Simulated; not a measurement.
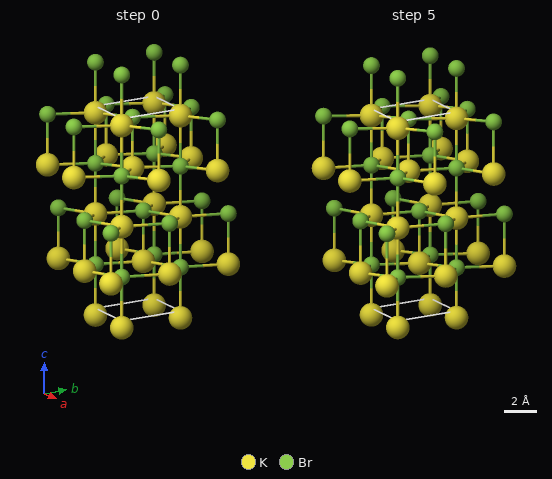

The structure of crystalline KBr (built on the 4H polytype type) before (left) and after (right) a relaxation, at one scale.

The picture is a ball-and-stick view of the cell of the calculation, seen slightly off an axis.

All numbers below come from DFT, r2SCAN+rVV10, plane waves, PAW.

The input:
```yaml
crystal:
  lattice:
    - [5.5067223342, 0.0, 0.0]
    - [-2.7533611671, 4.768961433, 0.0]
    - [0.0, 0.0, 12.9449931766]
  atoms:
    - { symbol: K, position: [0.0, 0.0, -0.0335183084] }
    - { symbol: K, position: [0.3333333333, 0.6666666667, 0.2208009621] }
    - { symbol: K, position: [0.0, 0.0, 0.4664816916] }
    - { symbol: K, position: [0.6666666667, 0.3333333333, 0.7208009621] }
    - { symbol: Br, position: [0.0, 0.0, 0.2168031984] }
    - { symbol: Br, position: [0.3333333333, 0.6666666667, 0.4709141479] }
    - { symbol: Br, position: [0.0, 0.0, 0.7168031984] }
    - { symbol: Br, position: [0.6666666667, 0.3333333333, 0.9709141479] }
kpoints:
  mp_grid: { grid: [6, 6, 2] }
hamiltonian:
  xc: r2scan
  dispersion: rvv10
scf:
  occupations: { method: fermi_dirac, width: 0.03 }
relax:
  f_tol: 0.01
  cell: {}
  max_steps: 120
output:
  write_density: true
  write_potential: true
  elf: true
  volumetric_format: npy
```

Run as
```bash
dft run input.yaml --threads 4 --pin off --max-ram 4608MiB --backend cpu --events-out ev --progress --plain --runs-dir out
```

> What changed between the two?

Over 3 accepted moves (5 points after the start) the energy falls by 1.2 meV per atom. The largest force component goes from 0.065 to 0.0056 eV/Å. Pressure: 0.01 GPa at the start and 0.00 GPa at the end. The line search rejected the trial step at point 3 of the run, counted from 0. The SCF was repeated once at an unchanged geometry on a basis and grid sized afresh for the cell, which shifted the energy by less than 0.05 meV per atom at most. The largest moves relative to the cell, 0.084 Å, are those of K2 and K4. K4 goes along −c. Largest moves by element: K 0.084 Å, Br 0.062 Å. The volume changes by −1.3 %, with a = b 5.507 → 5.511 Å (+0.1 %), c 12.945 → 12.757 Å (−1.4 %). Among the contacts that change: K2–Br6 3.238 → 3.336 Å, K1–Br7 3.232 → 3.176 Å, K1–Br5 3.240 → 3.202 Å, K1–Br8 3.180 → 3.184 Å. The space group stays P6_3mc (No. 186).

Time and hardware: the r2SCAN+rVV10 relaxation behind this (8 atoms in its input) needed 1.7 min on 4 threads of Intel Xeon Platinum 8259CL (Skylake/Cascade Lake), with a peak memory of 1.6 GiB. The host was shared with other jobs. The program was a development build.
